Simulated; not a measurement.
# Geometry relaxation, with input and output: ScAlN2

System: ScAlN2 (P4/mmm, 4 atoms in the cell).
Method: DFT PBE, scalar-relativistic, plane waves, PAW, no spin polarisation.

The structure was made by a generator, so it may or may not be a known phase. Figures and captions count atoms from 1; the log counts them from 0 in places.

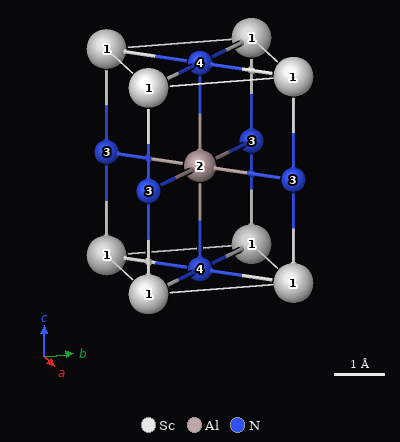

Figure 1. The starting structure (ball-and-stick view of the cell of the calculation, seen slightly off an axis; atoms are numbered from 1 in the order of the input).

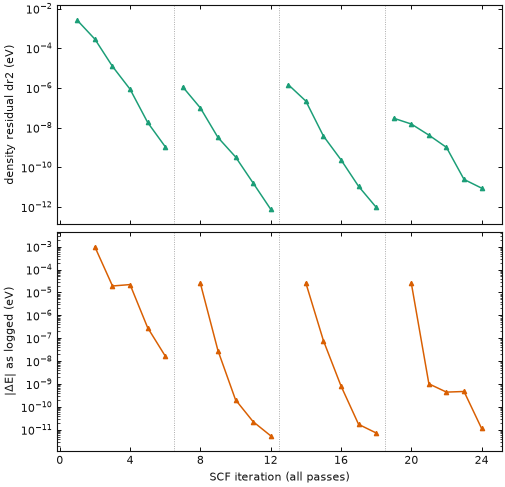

Figure 2. Convergence of the self-consistent field: density residual dr2 and size of the energy change against the SCF iteration. The dotted lines part the SCF passes of the relaxation: geometry steps, rejected trials and re-solves on a re-selected basis. The passes take 6, 6, 6 and 6 iterations.

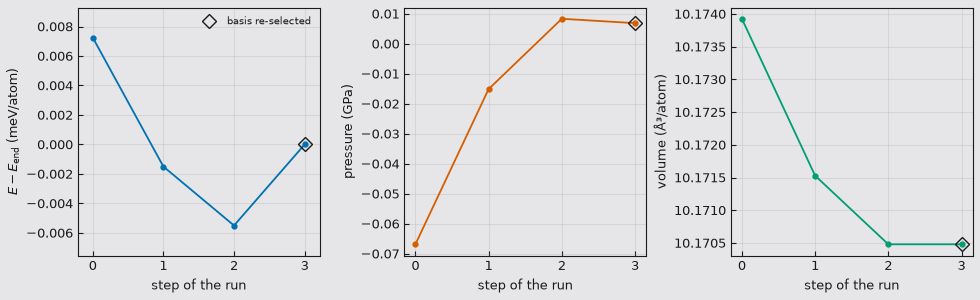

Figure 3. Progress of the relaxation, step by step (the first geometry is step 0 here and step 1 in the log). The energy falls by next to nothing (0.0 meV per atom) in 2 geometry steps. All forces vanish by symmetry, so only the cell relaxes. The pressure goes from −0.07 to 0.01 GPa. No atom moves by more than 0.005 Å relative to the cell. The space group stays P4/mmm (No. 123). A last SCF at the same geometry on a re-selected plane-wave basis shifts the energy by +0.0 meV per atom. (Atoms are counted from 1 in the order of the input.)

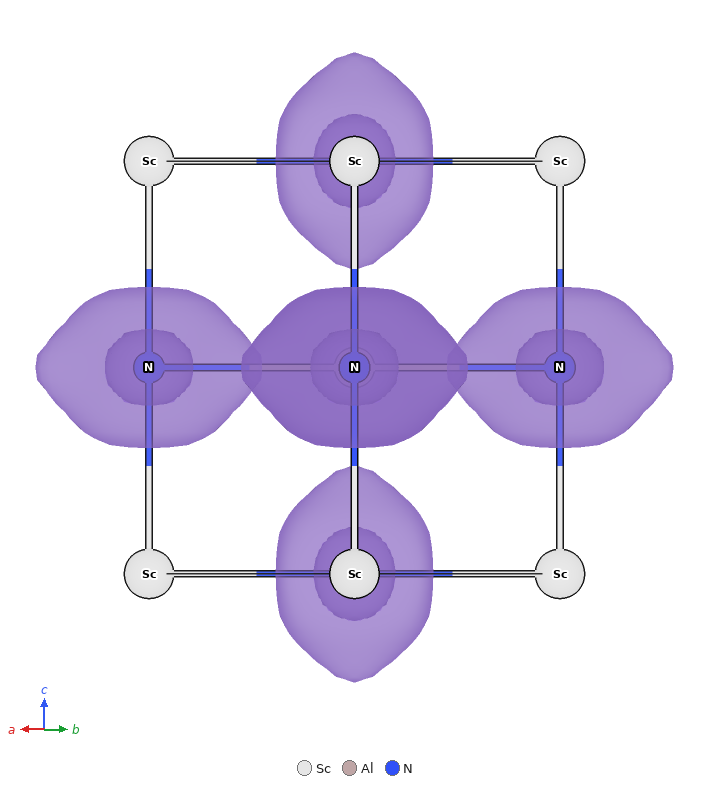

Figure 4. Isosurface of the ELF at 0.7 (purple), seen along [110]. Only the valence region is drawn (cores and ρ < 0.01 e/Å³ removed). Sticks mark near contacts. The outline is the cell set on symmetry axes. Profiles from the grid: Sc–N (2.16 Å): the ELF is about 0.20 at the midpoint. Al–N (2.16 Å): the ELF is about 0.75 at the midpoint. The fields are those of the smooth PAW valence density.

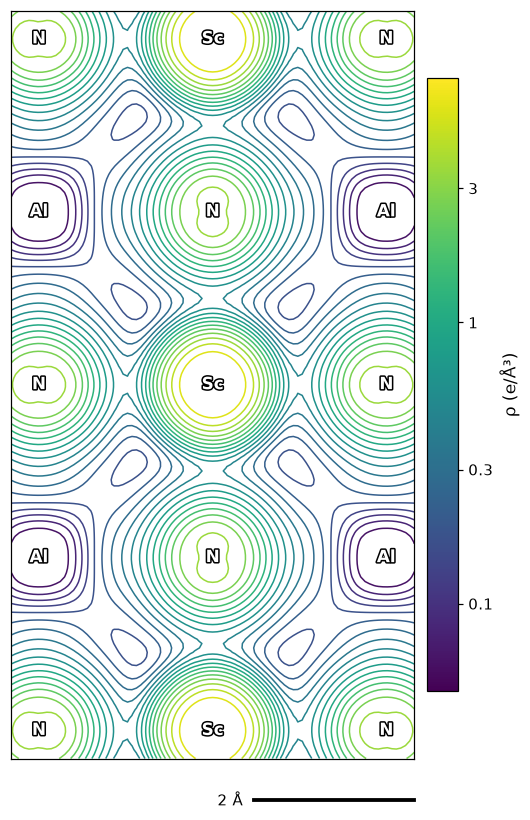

Figure 5. Valence pseudo-density on the (11̄0) plane of the conventional cell. Atoms in the plane: Sc, Al and N. Sc–N (2.16 Å): ρ at the midpoint is about 0.49 e/Å³. Al–N (2.16 Å): the density is about 0.41 e/Å³ at the midpoint. Away from the nuclei the density in this plane falls to 0.16 e/Å³ at its lowest.

The input that produced these results follows, with the program's output.

The input:
```yaml
crystal:
  lattice:
    - [3.0604192337, 0.0, 0.0]
    - [0.0, 3.0604192337, 0.0]
    - [0.0, 0.0, 4.3449697776]
  atoms:
    - { symbol: Sc, position: [0.0, 0.0, 0.0] }
    - { symbol: Al, position: [0.5, 0.5, 0.5] }
    - { symbol: "N", position: [0.0, 0.0, 0.5] }
    - { symbol: "N", position: [0.5, 0.5, 0.0] }
basis:
  ecutwfc: 420
kpoints:
  mp_grid: { grid: [10, 10, 6] }
hamiltonian:
  xc: pbe
scf:
  occupations: { method: gaussian, width: 0.02 }
output:
  forces: true
  stress: true
  eigenvalues: true
  write_density: true
  write_potential: true
  elf: true
  volumetric_format: npy
relax:
  adjacent_minimum: "off"
  f_tol: 0.01
  max_steps: 80
  cell: { stress_tol: 0.05 }
```

Launched with:
```bash
dft run input.yaml --threads 1 --pin off --max-ram 2560MiB --backend cpu --events-out ev --progress --plain --runs-dir out
```

Log:
```
Engine: dft, x86_64-unknown-linux-gnu
Pseudopotentials: kind: paw
Pseudopotential: Sc, paw, valence charge 11, recommended cutoff 420 eV (normal), Sc.paw
Pseudopotential: Al, paw, valence charge 3, recommended cutoff 420 eV (normal), Al.paw
Pseudopotential: N, paw, valence charge 5, recommended cutoff 420 eV (normal), N.paw
Functional definition: PBE
  parameter kappa = 0.804
  parameter beta = 0.06672455060314922
  exchange = pbe_x(kappa = kappa, mu = beta*pi^2/3)
  correlation = pbe_c(beta = beta)
Crystal: 4 atoms, lattice volume = 40.696 Å³
Basis set: ecut = 420 eV, 799 PW (Γ), exchange–correlation on 48×48×60 points (8 copies of the dense FFT grid, shifted against one another)
Bands: 16, of which v1, the nominal top of the filled ones, is band 12 counted from 1 (11 counted from 0)
Symmetry: 16 space group operations
Space group: P4/mmm (ITA 123), of the structure as read, at distance tolerance 3.4e-5 Å
k-points: 84 of 600
Non-local potential: Sc, projectors of the file, l = 0: 3, l = 1: 2, l = 2: 3, l = 3: 1
Non-local potential: Al, projectors of the file, l = 0: 2, l = 1: 2, l = 2: 1
Non-local potential: N, projectors of the file, l = 0: 2, l = 1: 2, l = 2: 1
PAW form: soft (Blöchl's): semilocal exchange-correlation on the pseudo side does not see the compensation charge
PAW one-centre angular grid: Sc, 590 points (default); XC on 64 Gauss nodes
PAW one-centre angular grid: Al, 110 points (default); XC on 64 Gauss nodes
PAW one-centre angular grid: N, 110 points (default); XC on 64 Gauss nodes
Initial density: superposition of atomic densities (neutral atoms: chi_scale 0, normalization atom), corrected by the library's trained network
Initial wavefunctions: pseudopotential atomic-orbital guess
Functional: x = pbe(κ = 0.804, μ = 0.2195149727645171), c = pbe(β = 0.06672455060314922)
SCF iter   1: F=—  HF=-3446.797470 eV  |F-HF|=—  |Δ(HF+E_count)|=         —  Δρ=2.80e-3  dr2=2.55e-3  ethr=1.77e-3  ⟨swp⟩=5.8  Hψ=6726  notcnv=0
preconditioner: auto → none  [insulator: Δε(μ)=0.726 eV  Ē_g=15.850 eV  σ=0.020 eV  W_gap=1.00  n_scr=6 (ndim 8)  ℏωp=27.3 eV  f_vac=0.000  D(μ)=0.00/eV (n_scr^D=0)  ε∞_Penn≈4.0]
SCF iter   2: F=—  HF=-3446.796496 eV  |F-HF|=—  |Δ(HF+E_count)|=   9.74e-4  Δρ=1.16e-3  dr2=2.87e-4  ethr=1.06e-5  ⟨swp⟩=2.3  Hψ=2654  notcnv=0
SCF iter   3: F=—  HF=-3446.796515 eV  |F-HF|=—  |Δ(HF+E_count)|=   1.92e-5  Δρ=2.19e-4  dr2=1.22e-5  ethr=1.20e-6  ⟨swp⟩=2.2  Hψ=1849  notcnv=0
SCF iter   4: F=—  HF=-3446.796493 eV  |F-HF|=—  |Δ(HF+E_count)|=   2.21e-5  Δρ=5.96e-5  dr2=8.63e-7  ethr=5.08e-8  ⟨swp⟩=2.0  Hψ=2172  notcnv=0
iter 5 did not close the SCF: its close was put off for the readings that it lacked (scf_convergence_deferred on its scf_iter line)
SCF iter   5: F=-3446.796493 eV  HF=-3446.796493 eV  |F-HF|=1.31e-8  |Δ(HF+E_count)|=   2.89e-7  Δρ=1.07e-5  dr2=1.83e-8  ethr=3.60e-9  ⟨swp⟩=2.0  Hψ=1872  notcnv=0
SCF iter   6: F=-3446.796493 eV  HF=-3446.796493 eV  |F-HF|=3.31e-10  |Δ(HF+E_count)|=   1.67e-8  Δρ=2.08e-6  dr2=1.09e-9  ethr=7.62e-11  ⟨swp⟩=4.9  Hψ=6886  notcnv=0
SCF 1 converged in 6 iterations: F = -3446.796493 eV  dr2 = 1.09e-9
  greatest PAW one-centre occupation: 0.998 electrons in one spin orbital (limit 2), on the Sc atom at site 0 (counted from 0), in its partial waves of l = 0
relax step   1: F+E_penalty+E_count = -3446.79649339 eV  Δ(F+E_penalty+E_count) = +0.000e0 eV  max|allowed force component| = 8.110e-30 eV/Å  Δτ_max = 0.0000 Å  P = -0.067 GPa  Ω = 40.696 Å³  (6 SCF iters, dr2 threshold 1.00e-7 eV, accepted)
Crystal: 4 atoms, lattice volume = 40.686 Å³
Initial density: handed on by an earlier stage of this run
Initial wavefunctions: those handed on with the density
iter 1 solved again at ethr=4.44e-9 eV; its pass at ethr=3.10e-3 eV (dr2=1.07e-6 eV) is discarded
SCF iter   1: F=—  HF=-3446.796553 eV  |F-HF|=—  |Δ(HF+E_count)|=         —  Δρ=5.24e-5  dr2=1.12e-6  ethr=4.44e-9  ⟨swp⟩=2.1  Hψ=8885  notcnv=0
preconditioner: auto → none  [insulator: Δε(μ)=0.747 eV  Ē_g=15.858 eV  σ=0.020 eV  W_gap=1.00  n_scr=6 (ndim 8)  ℏωp=27.3 eV  f_vac=0.000  D(μ)=0.00/eV (n_scr^D=0)  ε∞_Penn≈4.0]
SCF iter   2: F=—  HF=-3446.796528 eV  |F-HF|=—  |Δ(HF+E_count)|=   2.50e-5  Δρ=1.62e-5  dr2=9.82e-8  ethr=4.44e-9  ⟨swp⟩=2.0  Hψ=2345  notcnv=0
iter 3 did not close the SCF: its close was put off for the readings that it lacked (scf_convergence_deferred on its scf_iter line)
SCF iter   3: F=-3446.796528 eV  HF=-3446.796528 eV  |F-HF|=6.98e-10  |Δ(HF+E_count)|=   2.89e-8  Δρ=3.61e-6  dr2=3.19e-9  ethr=4.09e-10  ⟨swp⟩=2.1  Hψ=1960  notcnv=0
iter 4 did not close the SCF: its close was put off for the readings that it lacked (scf_convergence_deferred on its scf_iter line)
SCF iter   4: F=-3446.796528 eV  HF=-3446.796528 eV  |F-HF|=1.96e-10  |Δ(HF+E_count)|=  2.04e-10  Δρ=9.95e-7  dr2=3.34e-10  ethr=1.33e-11  ⟨swp⟩=2.1  Hψ=2011  notcnv=0
iter 5 did not close the SCF: its close was put off for the readings that it lacked (scf_convergence_deferred on its scf_iter line)
SCF iter   5: F=-3446.796528 eV  HF=-3446.796528 eV  |F-HF|=4.55e-13  |Δ(HF+E_count)|=  2.27e-11  Δρ=2.67e-7  dr2=1.62e-11  ethr=1.39e-12  ⟨swp⟩=2.0  Hψ=1909  notcnv=0
SCF iter   6: F=-3446.796528 eV  HF=-3446.796528 eV  |F-HF|=9.09e-13  |Δ(HF+E_count)|=  5.46e-12  Δρ=5.48e-8  dr2=7.70e-13  ethr=1.00e-12  ⟨swp⟩=3.9  Hψ=5315  notcnv=0
SCF 2 converged in 6 iterations: F = -3446.796528 eV  dr2 = 7.70e-13
relax step   2: F+E_penalty+E_count = -3446.79652837 eV  Δ(F+E_penalty+E_count) = -3.498e-5 eV  max|allowed force component| = 2.157e-30 eV/Å  Δτ_max = 0.0000 Å  P = -0.015 GPa  Ω = 40.686 Å³  energy of the carried Pulay correction = +2.820e-5 eV  (6 SCF iters, accepted)
Crystal: 4 atoms, lattice volume = 40.682 Å³
iter 1 solved again at ethr=4.85e-9 eV; its pass at ethr=3.10e-3 eV (dr2=1.16e-6 eV) is discarded
SCF iter   1: F=—  HF=-3446.796570 eV  |F-HF|=—  |Δ(HF+E_count)|=         —  Δρ=6.73e-5  dr2=1.47e-6  ethr=4.85e-9  ⟨swp⟩=2.0  Hψ=8900  notcnv=0
SCF iter   2: F=—  HF=-3446.796544 eV  |F-HF|=—  |Δ(HF+E_count)|=   2.60e-5  Δρ=2.66e-5  dr2=2.18e-7  ethr=4.85e-9  ⟨swp⟩=2.0  Hψ=2344  notcnv=0
iter 3 did not close the SCF: its close was put off for the readings that it lacked (scf_convergence_deferred on its scf_iter line)
SCF iter   3: F=-3446.796544 eV  HF=-3446.796544 eV  |F-HF|=2.70e-9  |Δ(HF+E_count)|=   7.87e-8  Δρ=3.36e-6  dr2=3.77e-9  ethr=9.07e-10  ⟨swp⟩=2.5  Hψ=2308  notcnv=0
iter 4 did not close the SCF: its close was put off for the readings that it lacked (scf_convergence_deferred on its scf_iter line)
SCF iter   4: F=-3446.796544 eV  HF=-3446.796544 eV  |F-HF|=1.24e-10  |Δ(HF+E_count)|=  8.24e-10  Δρ=9.41e-7  dr2=2.39e-10  ethr=1.57e-11  ⟨swp⟩=2.0  Hψ=1952  notcnv=0
iter 5 did not close the SCF: its close was put off for the readings that it lacked (scf_convergence_deferred on its scf_iter line)
SCF iter   5: F=-3446.796544 eV  HF=-3446.796544 eV  |F-HF|=5.00e-12  |Δ(HF+E_count)|=  1.73e-11  Δρ=3.02e-7  dr2=1.10e-11  ethr=1.00e-12  ⟨swp⟩=2.0  Hψ=1914  notcnv=0
SCF iter   6: F=-3446.796544 eV  HF=-3446.796544 eV  |F-HF|=9.09e-13  |Δ(HF+E_count)|=  7.28e-12  Δρ=7.70e-8  dr2=9.68e-13  ethr=1.00e-12  ⟨swp⟩=3.7  Hψ=5179  notcnv=0
SCF 3 converged in 6 iterations: F = -3446.796544 eV  dr2 = 9.68e-13
relax step   3: F+E_penalty+E_count = -3446.79654438 eV  Δ(F+E_penalty+E_count) = -1.601e-5 eV  max|allowed force component| = 7.149e-31 eV/Å  Δτ_max = 0.0000 Å  P = +0.008 GPa  Ω = 40.682 Å³  energy of the carried Pulay correction = +4.020e-5 eV  (6 SCF iters, accepted)
Initial wavefunctions: pseudopotential atomic-orbital guess (no wavefunctions were taken with the density)
iter 1 solved again at ethr=3.05e-9 eV; its pass at ethr=3.10e-3 eV (dr2=7.32e-7 eV) is discarded
SCF iter   1: F=—  HF=-3446.796547 eV  |F-HF|=—  |Δ(HF+E_count)|=         —  Δρ=1.26e-5  dr2=2.97e-8  ethr=3.05e-9  ⟨swp⟩=3.2  Hψ=10629  notcnv=0
preconditioner: auto → none  [insulator: Δε(μ)=0.746 eV  Ē_g=15.858 eV  σ=0.020 eV  W_gap=1.00  n_scr=6 (ndim 8)  ℏωp=27.3 eV  f_vac=0.000  D(μ)=0.00/eV (n_scr^D=0)  ε∞_Penn≈4.0]
SCF iter   2: F=—  HF=-3446.796522 eV  |F-HF|=—  |Δ(HF+E_count)|=   2.55e-5  Δρ=6.83e-6  dr2=1.52e-8  ethr=1.24e-10  ⟨swp⟩=3.0  Hψ=2978  notcnv=0
SCF iter   3: F=—  HF=-3446.796522 eV  |F-HF|=—  |Δ(HF+E_count)|=   1.02e-9  Δρ=4.07e-6  dr2=4.19e-9  ethr=6.33e-11  ⟨swp⟩=1.9  Hψ=1629  notcnv=0
SCF iter   4: F=—  HF=-3446.796522 eV  |F-HF|=—  |Δ(HF+E_count)|=  4.43e-10  Δρ=2.22e-6  dr2=1.01e-9  ethr=1.75e-11  ⟨swp⟩=1.9  Hψ=1675  notcnv=0
iter 5 did not close the SCF: its close was put off for the readings that it lacked (scf_convergence_deferred on its scf_iter line)
SCF iter   5: F=-3446.796522 eV  HF=-3446.796522 eV  |F-HF|=7.73e-12  |Δ(HF+E_count)|=  4.72e-10  Δρ=3.72e-7  dr2=2.45e-11  ethr=4.21e-12  ⟨swp⟩=2.0  Hψ=1837  notcnv=0
SCF iter   6: F=-3446.796522 eV  HF=-3446.796522 eV  |F-HF|=1.36e-12  |Δ(HF+E_count)|=  1.14e-11  Δρ=2.12e-7  dr2=8.91e-12  ethr=1.00e-12  ⟨swp⟩=3.9  Hψ=5335  notcnv=0
SCF 4 converged in 6 iterations: F = -3446.796522 eV  dr2 = 8.91e-12
relax step   4: F+E_penalty+E_count = -3446.79652175 eV  Δ(F+E_penalty+E_count) = +2.263e-5 eV  max|allowed force component| = 9.072e-30 eV/Å  Δτ_max = 0.0000 Å  P = +0.007 GPa  Ω = 40.682 Å³  stress off target by 1.89e-2 GPa  SCF on the basis re-selected at this cell (its energy is not comparable with the rows above)  (6 SCF iters)
basis re-selected at this cell: Δ(F+E_penalty+E_count) = +2.263e-5 eV, ΔP = -0.001 GPa vs the last step (what re-selecting the basis moved, of the pressure what is left beyond the Pulay correction that the steps carried, after the strain that the cell walked since its last selection, with what the two solves' SCF thresholds leave and, on support functions, any second-order correction that the steps lacked; it is no measure of the basis error at this ecutwfc). This SCF's stress stands 1.89e-2 GPa from its target on what of the cell is left free (relax.cell.stress_tol is 5.00e-2 GPa) and its largest allowed force component is 9.07e-30 eV/Å (relax.f_tol is 1.00e-2 eV/Å): within both
SCF converged after 6 iterations
Free energy (F): -3446.796522 eV
Harris-Foulkes:  -3446.796522 eV  (|F-HF|=1.36e-12)
Internal energy: -3446.796522 eV  (E = F + TS)
E sigma→0 (E₀):  -3446.796522 eV
Fermi energy:    12.114427 eV
--- Per-component energies (eV) ---
  E_band       = -64.640855
  E_kinetic    = 554.917141
  E_local      = -1145.320084  (includes V_loc(G=0)·N_el)
  E_nonlocal   = 178.740367
  E_hartree    = 410.219552
  E_xc         = -269.104161
  E_vxc        = -317.592266  (∫ρ·V_xc dr)
  E_paw        = -1675.878517  (= ΣΔE_a)
  E_vpaw       = -155.825266  (= ΣTr[D̂ρ^β])
  E_aug_tail   = 0.000200  (compensation charges beyond the density's cutoff)
  E_ewald      = -1500.371020
  E_smearing   = -0.000000  (= −TS)
  E_closure    = -0.000000  (closes the sum)
  Σ components = -3446.796522   (vs F -3446.796522, Δ=0.00e0)
--- Forces (eV/Å), atoms counted from 1 ---
  atom   1  Sc    -0.00000000     0.00000000     0.00000000
  atom   2  Al     0.00000000     0.00000000     0.00000000
  atom   3  N     -0.00000000     0.00000000     0.00000000
  atom   4  N      0.00000000     0.00000000     0.00000000
  max |Σ_I F_I| component: 7.89e-30 eV/Å
--- Stress (GPa, compression-positive) ---
        0.000877       0.000000       0.000000
        0.000000       0.000877       0.000000
        0.000000       0.000000       0.018851
  P = ⅓ Tr σ = 0.0069 GPa (0.069 kbar)
--- Band table (eV; the first three rows and the last of 84) ---
  k-point 0: bands = ["-36.0575", "-14.8479", "-14.5623", "-14.5623", "-3.7961", "-1.4700", "6.6288", "9.6622", "9.6622", "11.7012", "11.7410", "11.7410", "12.4875", "13.9942", "15.6471", "15.6471"]
  k-point 1: bands = ["-36.0572", "-14.8658", "-14.5618", "-14.5618", "-3.6155", "-1.5783", "6.6721", "9.6423", "9.6423", "10.7242", "11.5990", "11.5990", "12.5491", "14.6570", "15.9836", "15.9836"]
  k-point 2: bands = ["-36.0567", "-14.9014", "-14.5609", "-14.5609", "-3.1441", "-1.9108", "6.9715", "9.1122", "9.5986", "9.5986", "11.3676", "11.3676", "12.6813", "15.9215", "16.4152", "16.6394"]
  k-point 83: bands = ["-35.9521", "-14.9662", "-14.9662", "-14.7846", "-1.6781", "-0.7323", "6.1849", "6.1849", "7.6461", "8.9791", "9.5136", "9.5136", "15.6680", "15.6680", "17.1966", "17.9572"]
--- Relaxed structure (3 steps of the walk, 3 accepted, 1 SCFs on fresh bases) ---
  F+E_penalty+E_count = -3446.79652175 eV   max|allowed force component| = 9.072e-30 eV/Å   (the final SCF, on the basis selected at the relaxed cell)
  cell:  # Å, volume = 40.6819 Å³
    - [3.059494303156229, 0.0, 0.0]
    - [0.0, 3.059494303156229, 0.0]
    - [0.0, 0.0, 4.346124993842552]
  atoms:
    - { symbol: Sc, position: [1.5363834312348544e-38, -5.761437867130704e-39, 0.0] }
    - { symbol: Al, position: [0.5, 0.5, 0.5] }
    - { symbol: N, position: [-3.8409585780871365e-38, -5.761437867130704e-39, 0.5] }
    - { symbol: N, position: [0.5, 0.5, 0.0] }
```

Trajectory as extended XYZ (Å, eV, eV/Å), 4 frames, from step=1 to step=4:
```
4
Lattice="3.0604 0.0000 0.0000 0.0000 3.0604 0.0000 0.0000 0.0000 4.3450" Properties=species:S:1:pos:R:3:forces:R:3 step=1 energy=-3446.79649 pressure_GPa=-0.07
Sc    0.0000    0.0000    0.0000    0.0000   0.0000   0.0000
Al    1.5302    1.5302    2.1725    0.0000   0.0000   0.0000
N     0.0000    0.0000    2.1725    0.0000   0.0000   0.0000
N     1.5302    1.5302    0.0000    0.0000   0.0000   0.0000
4
Lattice="3.0600 0.0000 0.0000 0.0000 3.0600 0.0000 0.0000 0.0000 4.3452" Properties=species:S:1:pos:R:3:forces:R:3 step=2 energy=-3446.79653 pressure_GPa=-0.02
Sc    0.0000    0.0000    0.0000    0.0000   0.0000   0.0000
Al    1.5300    1.5300    2.1726    0.0000   0.0000   0.0000
N     0.0000    0.0000    2.1726    0.0000   0.0000   0.0000
N     1.5300    1.5300    0.0000    0.0000   0.0000   0.0000
4
Lattice="3.0595 0.0000 0.0000 0.0000 3.0595 0.0000 0.0000 0.0000 4.3461" Properties=species:S:1:pos:R:3:forces:R:3 step=3 energy=-3446.79654 pressure_GPa=0.01
Sc    0.0000    0.0000    0.0000    0.0000   0.0000   0.0000
Al    1.5297    1.5297    2.1731    0.0000   0.0000   0.0000
N     0.0000    0.0000    2.1731    0.0000   0.0000   0.0000
N     1.5297    1.5297    0.0000    0.0000   0.0000   0.0000
4
Lattice="3.0595 0.0000 0.0000 0.0000 3.0595 0.0000 0.0000 0.0000 4.3461" Properties=species:S:1:pos:R:3:forces:R:3 step=4 energy=-3446.79652 pressure_GPa=0.01
Sc    0.0000    0.0000    0.0000    0.0000   0.0000   0.0000
Al    1.5297    1.5297    2.1731    0.0000   0.0000   0.0000
N     0.0000    0.0000    2.1731    0.0000   0.0000   0.0000
N     1.5297    1.5297    0.0000    0.0000   0.0000   0.0000
```

Summary:

| quantity | value |
| --- | --- |
| outcome | converged |
| space group (tolerance 0.01 Å) | P4/mmm (123) |
| electrons treated | 24 |
| free energy | −3446.7965 eV |
| Fermi energy | 12.114 eV |
| gap on the k-point mesh | 0.75 eV |
| pressure | 0.01 GPa |
| final volume | 40.68 Å³ |
| largest force (length of the vector) at the end | under 0.001 eV/Å |
| final cell | a = 3.059 Å, b = 3.059 Å, c = 4.346 Å, α = 90.00°, β = 90.00°, γ = 90.00° |
| hardware | 1 thread of Intel Xeon (Granite Rapids), 128 GiB of memory available, shared host |
| wall time | 7.6 s |
| peak memory | 0.41 GiB |
